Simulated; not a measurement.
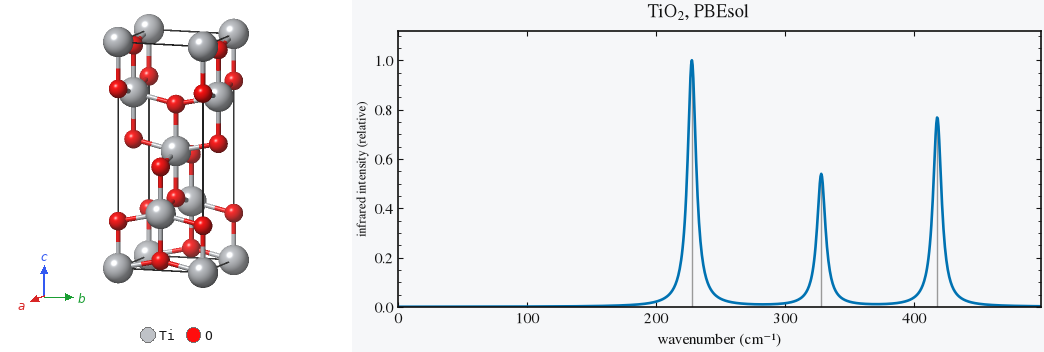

Plotted: infrared spectrum of the zone-centre phonons for TiO₂, space group I4_1/amd (No. 141) (cell built by us, not taken from a database). Lines are broadened by Lorentzians of 8 cm⁻¹ full width; the spectrum is scaled to its strongest line. These are zero-field (TO) frequencies; inactive modes don't show. The conventional cell is drawn beside the plot.

Structure:
```xyz
6
Lattice="-1.8847 1.8847 4.7774 1.8847 -1.8847 4.7774 1.8847 1.8847 -4.7774" Properties=species:S:1:pos:R:3 pbc="T T T"
Ti    0.0000    0.0000    0.0000
Ti    0.0000    1.8847    2.3887
O     0.0000    1.8847    4.3712
O     0.0000    0.0000    1.9825
O     0.0000    1.8847    0.4062
O     0.0000    0.0000    7.5722
```

Calculation: perturbation theory at the zone centre of a relaxed insulator, optical modes (intensities summed over a level), dielectric tensors and Born charges, a negative frequency is imaginary, spin-unpolarised plane waves. Level: PBEsol.

```csv
setting,value
periodic directions,3
potentials,PAW
wave cutoff,420 eV
k mesh,8×8×8
```

Q: Which are the strongest infrared lines?

A: The strongest infrared line is at 227.7 cm⁻¹, followed by 417.9 (77 % of it) and 328.0 (54 % of it).

Keep in mind: empty bands loosely converged; reference bands not vouched for.

Timing: the PBEsol phonon run behind this needed 2.1 min of wall time on one NVIDIA H100 GPU, with 2 threads of AMD EPYC 7R13 (Zen 3). The host was shared, and the program was a development build.
